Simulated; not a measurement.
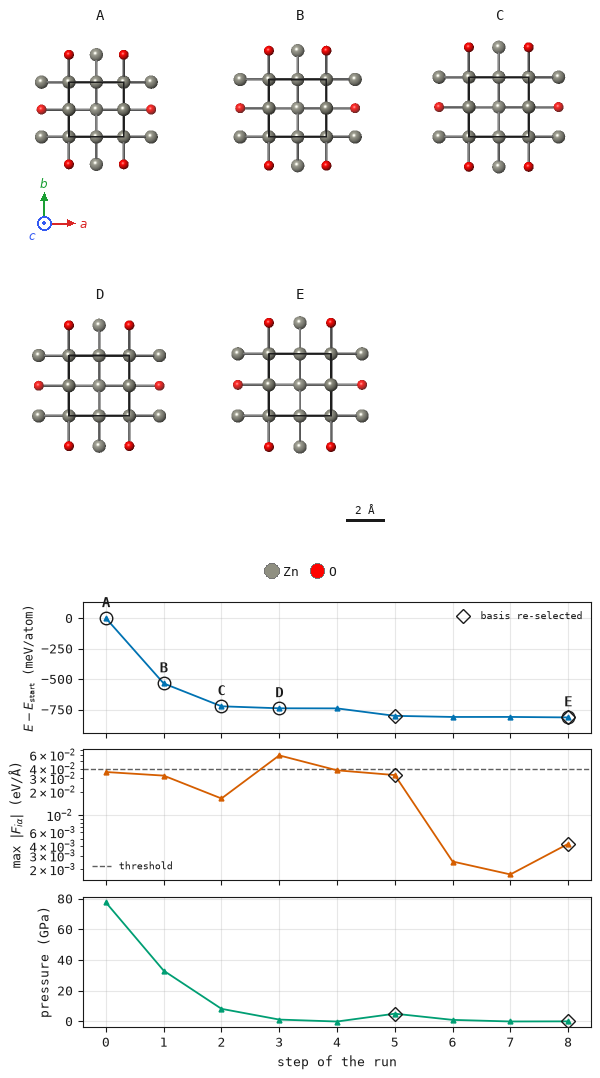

Frames of a relaxation of a crystal of ZnO (a generated structure, set up in I4_1md) (coarse preliminary run), marked on the history of the run. A ball-and-stick model of the conventional cell (2 times the calculation's cell), seen along the c axis. Lengths and directions refer to the drawn axes.

Computed with DFT PBE, scalar-relativistic, plane waves, PAW. Set-up: plane-wave cutoff 420 eV; k-point mesh 8 × 8 × 8; occupations gaussian; smearing width 0.1 eV; no spin polarisation; cell and atoms relaxed; force threshold 0.04 eV/Å; at most 70 steps.

### Describe the path.

The largest moves relative to the cell, 0.005 Å, are those of Zn and O atoms. By element the largest moves are Zn 0.005 Å, O 0.005 Å. The volume changes by +43.8 %, with a = b 2.918 → 3.305 Å (+13.3 %), c 10.107 → 11.330 Å (+12.1 %). Some distances before and after: O–Zn 1.685 → 1.899 Å. The space group stays I4_1md (No. 109). The energy falls by 814 meV per atom in 6 accepted moves (8 points after the start). Largest force component: 0.036 eV/Å at the start, 0.0043 eV/Å at the end. Pressure: 77.54 GPa at the start and 0.02 GPa at the end. At 2 points the geometry stayed and the basis and grid were re-selected for the new cell (energy shift of 61.2 meV per atom at most each time). The run took 44 s on 1 thread of Intel(R) Xeon(R) Platinum 8488C (Sapphire Rapids), with other jobs on the host, peak memory 0.46 GiB. Energy changes below include the shifts from bases selected anew. From step 0 to 1: volume +15.3 %, energy −535 meV per atom. From step 1 to 2: volume +12.6 %, energy −188 meV per atom. From step 2 to 3: volume +4.0 %, energy −16.4 meV per atom. From step 3 to 8: volume +6.5 %, energy −74.9 meV per atom.

```
step  E − E(0), meV/atom  largest force component, eV/Å  pressure, GPa  volume, Å³/atom                      note
   0                0.00                         0.0362          77.54           10.755                          
   1             -535.08                         0.0325          33.06           12.395                          
   2             -722.65                         0.0165           8.18           13.957                          
   3             -739.01                         0.0592           1.17           14.520                          
   4             -739.77                         0.0380          -0.10           14.587                          
   5             -800.96                         0.0330           5.00           14.587  same geometry, new basis
   6             -810.14                         0.0025           0.97           15.218                          
   7             -809.92                         0.0017          -0.07           15.469                          
   8             -813.88                         0.0043           0.02           15.469  same geometry, new basis
```
